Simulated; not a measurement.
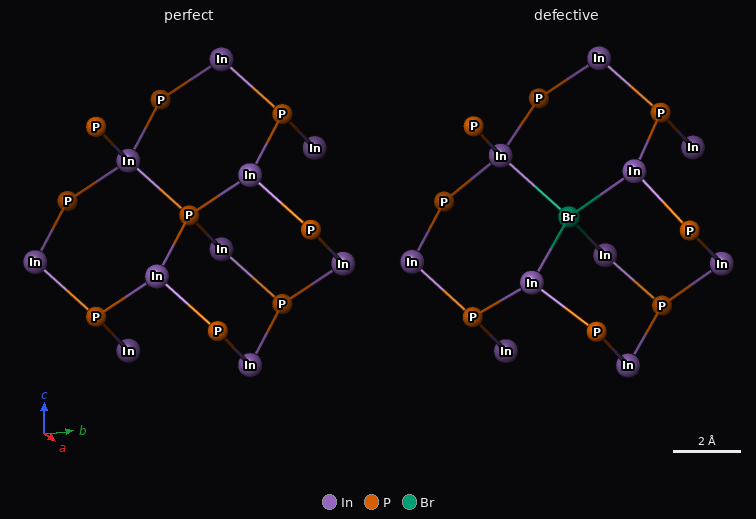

Left: perfect InP. Right: the same region with one point defect, after relaxing the atoms in a supercell of 64 sites. The picture is a ball-and-stick view of the atoms within 5.4 Å of one point, in a slice 5.0 Å thick across the line of sight, seen slightly off an axis.

All numbers below come from DFT, PBEsol, PAW, plane waves. Set-up: plane-wave cutoff 420 eV; k-point mesh 1 × 1 × 1; mesh shifted by (0.25, 0.25, 0.25); collinear spin. Fermi-Dirac smearing of 0.01 eV. The axes drawn are those of the host's conventional cell.

Q: What kind of defect was made?

A: A phosphorus atom is replaced by bromine.

The charge state of the cell is 0.

Q: What does the relaxation do around it?

A: In the host the P atom has 4 In at 2.55 Å; the Br atom ends with 4 In at 2.83 to 2.87 Å. Of the host's atoms, an indium atom moves furthest from its site, by 0.45 Å. The Br atom itself moves about 0.13 Å from where it was put, the exact value depending on how a shift of the host is counted. The cell ends without a net magnetic moment.

Cost: the PBEsol relaxation behind this (64 atoms in its input) took 7.3 s of wall time on one NVIDIA GB200 GPU, with 8 threads of Arm Neoverse V2. The machine was shared with other jobs. The program was a development build.
